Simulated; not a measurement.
## Electronic structure of AlGaN$_{2}$ in real space

```cif
data_structure
_symmetry_space_group_name_H-M 'P 1'
_symmetry_Int_Tables_number 1
_cell_length_a 6.2895
_cell_length_b 10.9009
_cell_length_c 5.0951
_cell_angle_alpha 90.000
_cell_angle_beta 90.061
_cell_angle_gamma 90.000
_cell_volume 349.32
loop_
_atom_site_label
_atom_site_type_symbol
_atom_site_fract_x
_atom_site_fract_y
_atom_site_fract_z
_atom_site_occupancy
Al1 Al 0.99831 0.83355 0.99790 1
Al2 Al 0.49831 0.33355 0.99790 1
Al3 Al 0.75079 0.08273 0.99774 1
Al4 Al 0.25079 0.58273 0.99774 1
Ga1 Ga 0.74915 0.58384 0.99866 1
Ga2 Ga 0.24915 0.08384 0.99866 1
Ga3 Ga 0.50168 0.83301 0.99873 1
Ga4 Ga 0.00168 0.33301 0.99873 1
Al5 Al 0.75079 0.91727 0.49774 1
Al6 Al 0.25079 0.41727 0.49774 1
Ga5 Ga 0.50168 0.16699 0.49873 1
Ga6 Ga 0.00168 0.66699 0.49873 1
Al7 Al 0.99831 0.16645 0.49790 1
Al8 Al 0.49831 0.66645 0.49790 1
Ga7 Ga 0.74915 0.41616 0.49866 1
Ga8 Ga 0.24915 0.91616 0.49866 1
N1 N 0.99432 0.83490 0.37030 1
N2 N 0.49432 0.33490 0.37030 1
N3 N 0.75500 0.08144 0.37216 1
N4 N 0.25500 0.58144 0.37216 1
N5 N 0.74534 0.58515 0.38122 1
N6 N 0.24534 0.08515 0.38122 1
N7 N 0.50540 0.83170 0.38327 1
N8 N 0.00540 0.33170 0.38327 1
N9 N 0.75500 0.91856 0.87216 1
N10 N 0.25500 0.41856 0.87216 1
N11 N 0.50540 0.16830 0.88327 1
N12 N 0.00540 0.66830 0.88327 1
N13 N 0.99432 0.16510 0.87030 1
N14 N 0.49432 0.66510 0.87030 1
N15 N 0.74534 0.41485 0.88122 1
N16 N 0.24534 0.91485 0.88122 1
```

Space group Cc; a generated structure, not necessarily the stable one.

Theory: DFT PBEsol, scalar-relativistic, plane waves, PAW.

In a PAW calculation such maps are meaningful between the atoms, not at the nuclei.

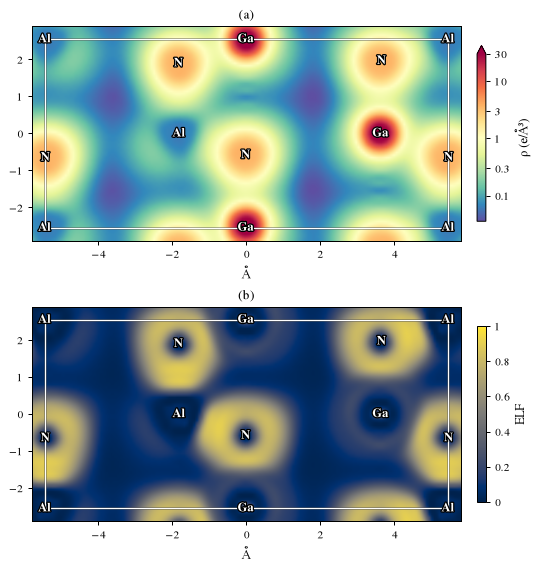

Figure 1. (a) valence electron density; (b) ELF on the (100) plane of the conventional cell.

Read the bonding off the picture.

Answer. The plane passes through Al, Ga and N nuclei. Al–N (1.90 Å): ρ at the midpoint is about 0.68 e/Å³; the ELF peaks at about 0.90 between the atoms: a shared but strongly polarised pair. Ga–N (1.96 Å): the density is about 0.74 e/Å³ at the midpoint; the ELF peaks at about 0.85 in the valence shell of N, 0.7 Å from its nucleus, and is about 0.45 at the midpoint. Between the atoms the lowest density in this plane is 0.04 e/Å³.

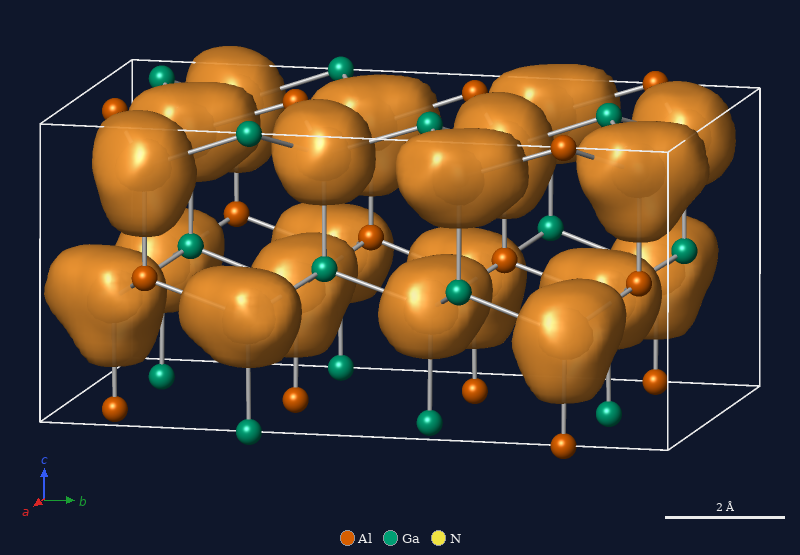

Figure 2. Isosurface of the electron localisation function at 0.7 (orange), seen slightly off an axis. Only the valence region is drawn (cores and ρ < 0.01 e/Å³ removed). Sticks mark near contacts.

Identify the bonds, lone pairs and shells in this picture.

Answer. The surface consists of 16 regions on N in which the atom's valence shell and bonds are merged, counted in one cell of 32 atoms. Any copies at cell faces, edges or corners count once. Along the contacts the grid gives the following. Al–N (1.89 Å): the ELF peaks at about 0.90 between the atoms; a polar covalent bond. Ga–N (1.94 Å): the ELF peaks at about 0.85 in the valence shell of N, 0.7 Å from its nucleus, and is about 0.50 at the midpoint.

Metal or insulator at this level of theory?

Answer. It is gapped, with a Kohn–Sham gap of 2.9 eV at the computed k-points, an upper bound to the gap of this method.

A run of the PBEsol cell relaxation behind this (16 atoms in its input) took 43 s (wall time) on 4 threads of Intel Xeon at 2.7 GHz, with a peak memory of 0.77 GiB. Launch command: `dft run input.yaml --threads 4 --pin off --max-ram 10240MiB --backend cpu --events-out ev --progress --plain --runs-dir out`. The host was shared with other jobs. The program was a development build.
